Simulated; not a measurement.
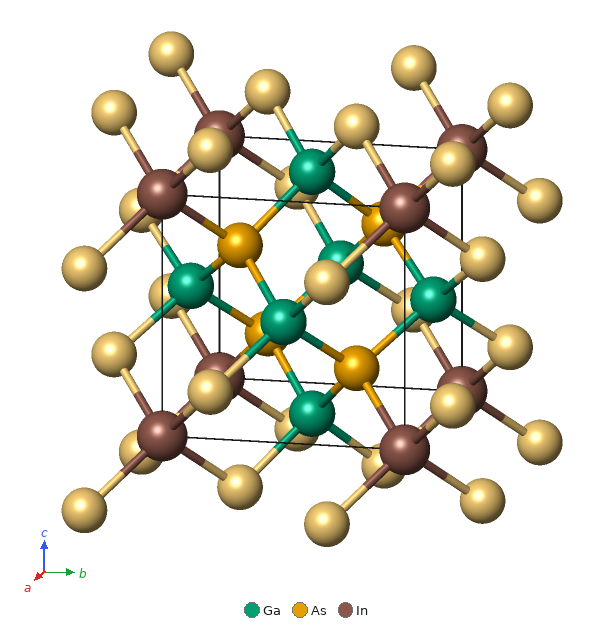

View slightly off an axis, drawn as a ball-and-stick model. Atoms at the boundary of the conventional unit cell (the box) are drawn once for each face, edge or corner they touch. Periodic images bonded to atoms of the box are shown as well, in fainter colours.

InGa3As4, space group P-43m (No. 215), a = 5.779 Å, b = 5.779 Å, c = 5.779 Å, α = 90.00°, β = 90.00°, γ = 90.00°. Origin of the cell: a structure type filled with these elements by a generator (whether the compound takes this form wasn't checked). Earlier steps of the study, as a rule a relaxation of our own, may have changed the cell and positions, so they can lie some per cent off the listed ones. It went into a calculation with the program.

This one geometry was computed with an electronic-structure code (DFT, plane waves, PAW) at three levels of theory: HSE06, r2SCAN and PBE. It was relaxed beforehand with r2SCAN.

> Which level gives the highest pressure at this volume, and what does that say about its equilibrium volume?

Highest: PBE (2.5 GPa), which points to the largest equilibrium volume. Lowest, with the smallest volume: HSE06 (0.4 GPa) and r2SCAN (0.0 GPa). Levels within 0.5 GPa of each other can't be told apart.

> How does the band gap change with the level of theory?

PBE: a gap of 0.11 eV, direct; r2SCAN: a gap of 0.56 eV, direct; HSE06: a gap of 0.92 eV, direct.

> Collect the results in a table.

| level | cutoff (eV) | k-mesh of the run's cell | gap (eV) | pressure (GPa) |
| --- | --- | --- | --- | --- |
| HSE06 | 420 | 4×4×4 | 0.92 | 0.4 |
| r2SCAN | 500 | 4×4×4 | 0.56 | 0.0 |
| PBE | 420 | 4×4×4 | 0.11 | 2.5 |

Gaps are taken on the k-mesh, the band path or extra points of each run.

Wall time of the runs with 8 atoms in the input: r2SCAN single point, 4.9 s; PBE band structure, 5.8 s; HSE06 single point, 1.8 min. They ran on 4 threads of Intel Xeon 6975P-C (Granite Rapids). Launch command: `dft run input.yaml --threads 4 --pin off --max-ram 6451MiB --backend cpu --events-out ev --progress --plain --runs-dir out`. This isn't a like-for-like benchmark. The hosts were shared, and the program was a development build.
